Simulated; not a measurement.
System: Cs (space group Fm-3m).

Calculation: plane-wave DFT, scalar-relativistic PAW made under PBE with cores redone for the functional, no dispersion; the given relaxed cell is scaled uniformly, energy at zero smearing counts from the unscaled cell, pressure at the given Fermi-Dirac smearing is positive in compression. All runs: no spin polarisation.

smearing width 0.1 eV; k mesh 8×8×8.

Settings that differ: r2SCAN: wave cutoff 500 eV; PBE: wave cutoff 420 eV; V(given) differs: r2SCAN 123.60 Å³/atom, PBE 116.48 Å³/atom.

What does the calculation give for the pressure against V/V(given), with one curve for each functional? The cases: r2SCAN; PBE.

The fitted equilibrium volumes, smallest first, are PBE 117.8, r2SCAN 124.9 Å³/atom. The fitted bulk moduli, smallest first, are r2SCAN 1.82, PBE 1.96 GPa. For r2SCAN, the pressure falls from 0.30 GPa at V/V(given) 0.88 to −0.16 GPa at 1.12, and changes sign near 1.01. For PBE, the pressure falls from 0.33 GPa at V/V(given) 0.88 to −0.17 GPa at 1.12, and changes sign near 1.01.

r2SCAN:
| V/V(given) | pressure (GPa) |
| --- | --- |
| 0.88 | 0.30 |
| 0.92 | 0.19 |
| 0.96 | 0.09 |
| 1.00 | 0.01 |
| 1.04 | −0.05 |
| 1.08 | −0.11 |
| 1.12 | −0.16 |

PBE:
| V/V(given) | pressure (GPa) |
| --- | --- |
| 0.88 | 0.33 |
| 0.92 | 0.21 |
| 0.96 | 0.11 |
| 1.00 | 0.02 |
| 1.04 | −0.05 |
| 1.08 | −0.11 |
| 1.12 | −0.17 |

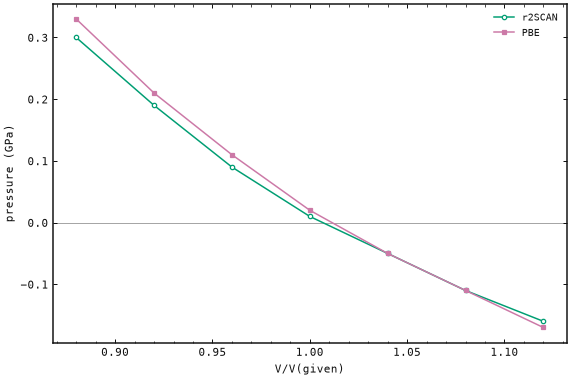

Wall-clock times: PBE equation of state (7 runs), 3.7 to 6.2 s each; r2SCAN equation of state (7 runs), 9.5 to 17 s each. They ran on one thread of Intel Xeon Platinum 8259CL (Skylake/Cascade Lake). Launch command: `dft run input.yaml --threads 1 --pin off --max-ram 3584MiB --backend cpu --events-out ev --progress --plain --runs-dir out`. The times give a sense of scale, and aren't a controlled comparison. The hosts were shared, and the program was a development build.
